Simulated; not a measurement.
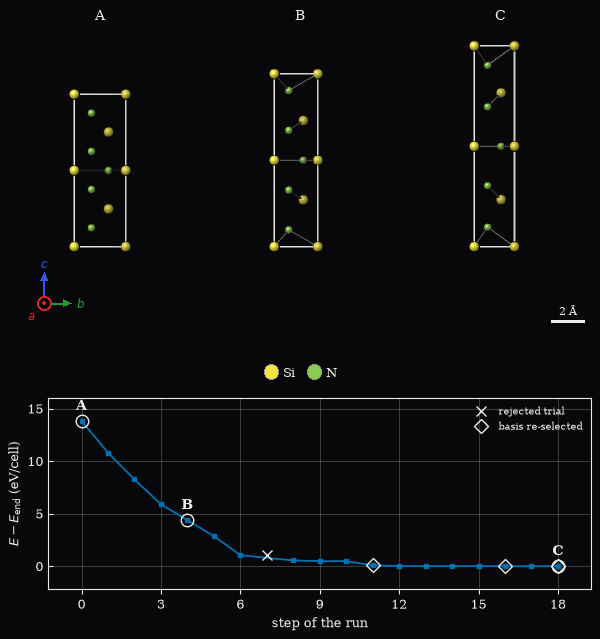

Frames of a relaxation of crystalline Si₄N₅ (a generated structure, set up in P-6m2) (coarse preliminary run), marked on the history of the run. The picture is a ball-and-stick view of the cell of the calculation, seen along the a axis.

Theory: DFT PBE, scalar-relativistic, plane waves, PAW.

Input file:
```yaml
crystal:
  lattice:
    - [3.61956848, 0.0, 0.0]
    - [-1.80978424, 3.13463825, 0.0]
    - [0.0, 0.0, 9.27606504]
  atoms:
    - { symbol: Si, position: [0.33333333, 0.66666667, 0.247791] }
    - { symbol: Si, position: [0.33333333, 0.66666667, 0.752209] }
    - { symbol: Si, position: [0.0, 0.0, 0.5] }
    - { symbol: Si, position: [0.0, 0.0, 0.0] }
    - { symbol: "N", position: [0.66666667, 0.33333333, 0.37491899] }
    - { symbol: "N", position: [0.66666667, 0.33333333, 0.87639701] }
    - { symbol: "N", position: [0.66666667, 0.33333333, 0.62508101] }
    - { symbol: "N", position: [0.66666667, 0.33333333, 0.12360299] }
    - { symbol: "N", position: [0.33333333, 0.66666667, 0.5] }
basis:
  ecutwfc: 420
kpoints:
  mp_grid: { grid: [6, 6, 2] }
hamiltonian:
  xc: pbe
scf:
  occupations: { method: gaussian, width: 0.1 }
  lower_state_search: "off"
output:
  forces: true
  stress: true
  eigenvalues: true
relax:
  adjacent_minimum: "off"
  f_tol: 0.04
  max_steps: 70
  cell: { stress_tol: 0.4 }
```

Run as
```bash
dft run input.yaml --threads 1 --pin off --max-ram 2560MiB --backend cpu --events-out ev --progress --plain --runs-dir out
```

### What happens along the run?

The largest moves relative to the cell, 0.87 Å, are those of N5 and N7. N7 goes along +c. By element the largest moves are N 0.87 Å, Si 0.17 Å. The volume changes by −19.5 %, with a = b 3.620 → 2.829 Å (−21.8 %), c 9.276 → 12.219 Å (+31.7 %). Among the contacts that change: Si1–N9 2.340 → 3.250 Å, Si1–Si1 3.620 → 2.829 Å, Si1–N5 2.400 → 1.841 Å, Si3–N5 2.390 → 2.904 Å. New near contacts form: Si1–N5 (2.40 → 1.84 Å), Si2–N7 (2.40 → 1.84 Å). The space group stays P-6m2 (No. 187). The energy falls by 13.831 eV per cell of the calculation in 14 accepted moves (18 points after the start). The largest force component goes from 2.6 to 0.0011 eV/Å. The pressure goes from −16.97 to 0.00 GPa. The line search rejected the trial step at point 7 of the run, counted from 0. The SCF was repeated 3 times at an unchanged geometry on a basis and grid sized afresh for the cell, which shifted the energy by 0.395 eV per cell of the calculation at most. Energy changes below include the shifts from bases selected anew. From step 0 to 4: N atoms move most (0.50 Å), volume −18.8 %, energy −9.445 eV per cell of the calculation. From step 4 to 18: Si atoms move most (0.45 Å), volume −0.9 %, energy −4.386 eV per cell of the calculation.

| step | E − E(0), meV/atom | largest force component, eV/Å | pressure, GPa | volume, Å³/atom | note |
| --- | --- | --- | --- | --- | --- |
| 0 | 0.00 | 2.6055 | -16.97 | 11.694 |  |
| 1 | -334.81 | 3.0168 | -11.25 | 10.587 |  |
| 2 | -618.42 | 1.9042 | -11.28 | 10.387 |  |
| 3 | -880.68 | 0.8192 | 0.37 | 9.630 |  |
| 4 | -1049.47 | 0.8822 | 1.54 | 9.501 |  |
| 5 | -1217.26 | 2.1459 | 4.45 | 9.302 |  |
| 6 | -1420.26 | 1.3240 | 0.01 | 9.122 |  |
| 7 | -1420.33 | 2.7883 | 12.49 | 8.587 | rejected |
| 8 | -1475.34 | 0.5664 | 1.64 | 9.002 |  |
| 9 | -1483.35 | 0.1312 | 0.37 | 9.080 |  |
| 10 | -1483.45 | 0.0166 | 0.02 | 9.100 |  |
| 11 | -1527.36 | 0.1760 | 3.53 | 9.100 | same geometry, new basis |
| 12 | -1534.22 | 0.2578 | 0.87 | 9.296 |  |
| 13 | -1535.18 | 0.1032 | -0.62 | 9.423 |  |
| 14 | -1535.38 | 0.0418 | 0.17 | 9.392 |  |
| 15 | -1535.38 | 0.0007 | 0.00 | 9.396 |  |
| 16 | -1536.81 | 0.0003 | 0.23 | 9.396 | same geometry, new basis |
| 17 | -1536.77 | 0.0011 | 0.00 | 9.413 |  |
| 18 | -1536.80 | 0.0011 | 0.00 | 9.413 | same geometry, new basis |

The PBE cell relaxation behind this (9 atoms in its input) needed 1.7 min (wall time) on one thread of Intel Xeon Platinum 8488C (Sapphire Rapids), with a peak memory of 0.37 GiB. The host was shared, so the time is rough. The program was a development build.
